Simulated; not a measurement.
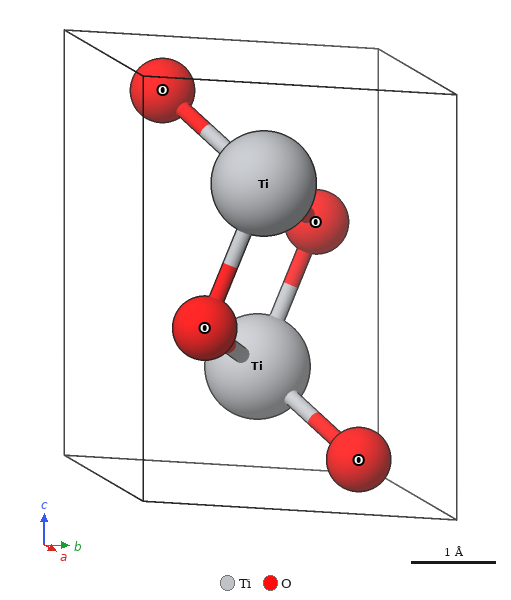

A ball-and-stick rendering, viewed slightly off an axis. The box is the cell (the run's own, in a reduced setting); atoms on or close to its faces, edges and corners are drawn wherever they repeat.

```yaml
crystal:
  lattice:
    - [0.00000, -2.98762, 0.00000]
    - [-4.49673, 1.49381, 0.00596]
    - [0.88925, 0.00000, -5.08310]
  atoms:
    - { symbol: Ti, position: [0.72655, 0.45309, 0.73763] }
    - { symbol: Ti, position: [0.27345, 0.54691, 0.26237] }
    - { symbol: O, position: [0.35701, 0.71402, 0.61884] }
    - { symbol: O, position: [0.86101, 0.72202, 0.11494] }
    - { symbol: O, position: [0.64299, 0.28598, 0.38116] }
    - { symbol: O, position: [0.13899, 0.27798, 0.88506] }
```

Electronic-structure method: DFT r2SCAN, scalar-relativistic, plane waves, PAW. Parameters: a cutoff energy of 500 eV, k-points about 0.28 Å⁻¹ apart, Gaussian smearing of 0.02 eV, no spin polarisation.

### Give the Bader charge of each element.

Ti +2.31 e; O -1.15 e.

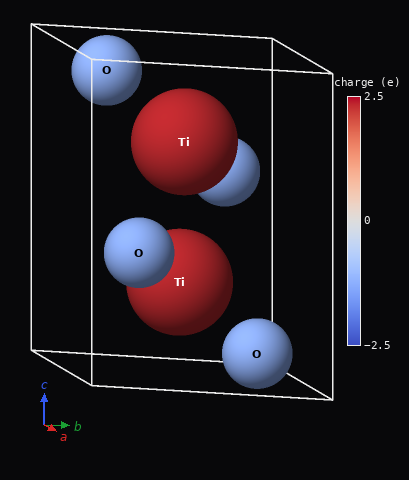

The atoms coloured by those charges.

The initial geometry was a structure type filled with these elements by a generator (whether the compound takes this form wasn't checked). Earlier steps of the study may have refined or changed the cell and positions. The program was used for an electronic-structure calculation on it.

Run time: the r2SCAN single point behind this (6 atoms in its input) took 2.6 min on one thread of Arm Neoverse V2, with a peak memory of 0.98 GiB. The command was `dft run input.yaml --threads 1 --pin off --max-ram 2560MiB --backend cpu --events-out ev --progress --plain --runs-dir out`. The host was shared with other jobs. The program was a development build.
